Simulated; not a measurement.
Given this structure, the input geometry of an electronic-structure calculation (not necessarily at equilibrium); the starting structure was generated, so it need not be a known form of this composition, written in its standard cell:

```cif
data_structure
_symmetry_space_group_name_H-M 'P6_3/mmc'
_symmetry_Int_Tables_number 194
_cell_length_a 3.9005
_cell_length_b 3.9005
_cell_length_c 6.2897
_cell_angle_alpha 90.000
_cell_angle_beta 90.000
_cell_angle_gamma 120.000
_cell_volume 82.87
loop_
_atom_site_label
_atom_site_type_symbol
_atom_site_symmetry_multiplicity
_atom_site_Wyckoff_symbol
_atom_site_fract_x
_atom_site_fract_y
_atom_site_fract_z
_atom_site_occupancy
Eu1 Eu 2 d 0.33333 0.66667 0.75000 1
```

Q: What does the kinematic electron diffraction pattern along [102] look like at 80 kV (B = 0.3 Å²)?

A: The spots form a rectangular net whose two shortest vectors correspond to d = 3.38 Å and 1.86 Å, 90.0° apart. They are 0 -1 0 and -2 1 1 (itself extinct). The pattern has symmetry 2mm. A glide plane extinguishes reflections such as 2 -1 -1, 2 -4 -1, 2 2 -1.

Strongest reflections with d > 0.80 Å, one of each family (|F|² from tabulated Gaussian fits of the electron scattering factors, times a small damping for the curvature of the Ewald sphere):

```csv
hkl,d (Å),I (strongest = 100)
0 1 0,3.378,100
2 0 -1,1.631,88
0 3 0,1.126,50
2 1 -1,1.251,49
0 2 0,1.689,32
4 -2 -2,0.931,29
```

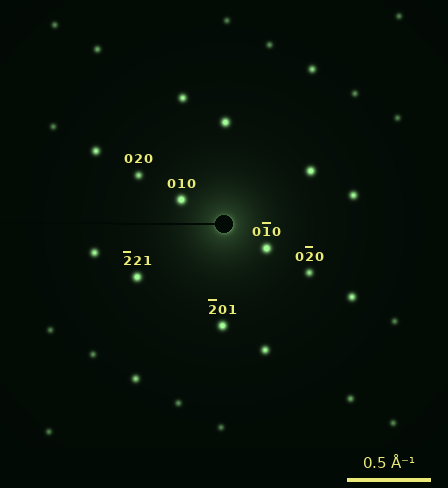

Calculated pattern, seen from the source side with [102] pointing towards the source.

Cost: the run behind this (2 atoms in its input, 3 SCF iterations) needed 3 min of wall time on 4 threads (processor not recorded). The program was a development build.
